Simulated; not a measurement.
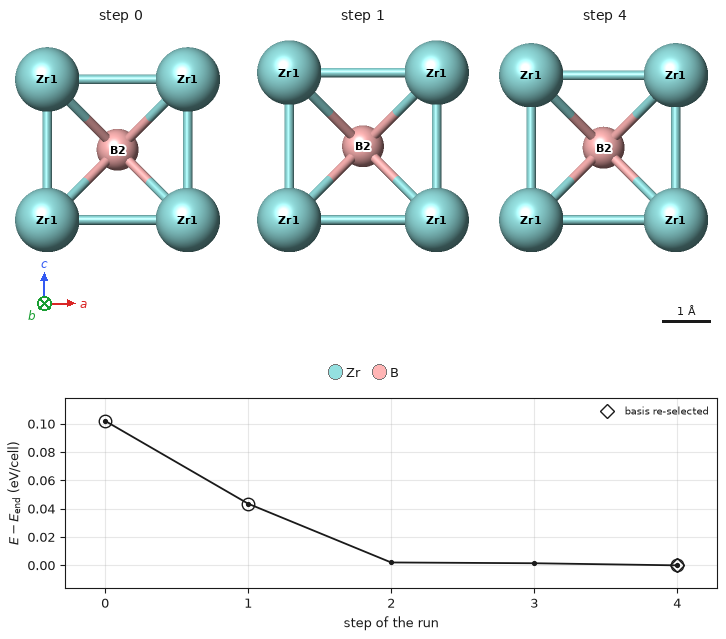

Frames of a relaxation of a crystal of ZrB (built on the caesium chloride_221 type) (coarse preliminary run), marked on the history of the run. Style: ball-and-stick. Shown: the cell of the calculation, along the b axis.

Case: caesium chloride type (Pm-3m, No. 221).

Computed with an electronic-structure code, DFT r2SCAN, scalar-relativistic, plane waves, PAW.

The input:
```yaml
crystal:
  lattice:
    - [2.9432651143, 0.0, 0.0]
    - [0.0, 2.9432651143, 0.0]
    - [0.0, 0.0, 2.9432651143]
  atoms:
    - { symbol: Zr, position: [0.0, 0.0, 0.0] }
    - { symbol: B, position: [0.5, 0.5, 0.5] }
basis:
  ecutwfc: 500
kpoints:
  mp_grid: { grid: [6, 6, 6] }
hamiltonian:
  xc: r2scan
scf:
  occupations: { method: gaussian, width: 0.1 }
  lower_state_search: "off"
output:
  forces: true
  stress: true
  eigenvalues: true
relax:
  adjacent_minimum: "off"
  f_tol: 0.04
  max_steps: 70
  cell: { stress_tol: 0.4 }
```

Launched with:
```bash
dft run input.yaml --threads 1 --pin off --max-ram 2560MiB --backend cpu --events-out ev --progress --plain --runs-dir out
```

**Describe the path.**

No atom moves by more than 0.005 Å relative to the cell. The volume changes by +9.0 %, with a = b = c 2.943 → 3.029 Å (+2.9 %). Some distances before and after: Zr1–Zr1 2.943 → 3.029 Å, Zr1–B2 2.549 → 2.623 Å. The space group stays Pm-3m (No. 221). Over 3 accepted moves (4 points after the start) the energy falls by 0.102 eV per cell of the calculation. All forces vanish by symmetry, so only the cell relaxes. The pressure goes from 15.28 to 0.08 GPa. The SCF was repeated once at an unchanged geometry on a basis and grid sized afresh for the cell, which shifted the energy by 1.5 meV per cell of the calculation at most. Energy changes below include the shifts from bases selected anew. From step 0 to 1: volume +15.3 %, energy −58.5 meV per cell of the calculation. From step 1 to 4: volume −5.5 %, energy −43.6 meV per cell of the calculation.

Run time: the r2SCAN cell relaxation behind this (2 atoms in its input) needed 16 s of wall time on one thread (processor not recorded). The program was a development build.
